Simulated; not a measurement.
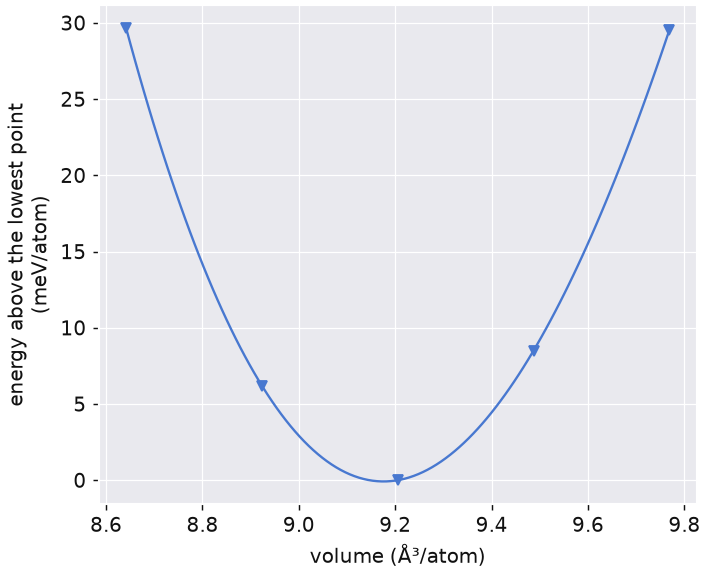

The picture above shows the energy above the lowest point against volume.

Calculation (development build): equation of state of a cubic crystal from periodic Kohn-Sham density functional theory without spin, third-order Birch-Murnaghan fit to the free energies; pressure of the converged LAPW basis. Level: r2SCAN.

**For which of these solids was it computed?**
A. Pd, Fm-3m (No. 225)
B. TiO₂, Fm-3m (No. 225)
C. V, Im-3m (No. 229)

B, TiO₂: energy above the lowest point from 0.0 meV/atom to 29.7 meV/atom, V0 9.176 Å³/atom, B0 276 GPa. The others give: V, energy above the lowest point from 0.0 meV/atom to 40.9 meV/atom, V0 13.29 Å³/atom, B0 192 GPa; Pd, energy above the lowest point from 0.0 meV/atom to 32.3 meV/atom, V0 14.94 Å³/atom, B0 183 GPa.

For TiO₂, limits of the calculation: cubic model structure, not the ambient form.
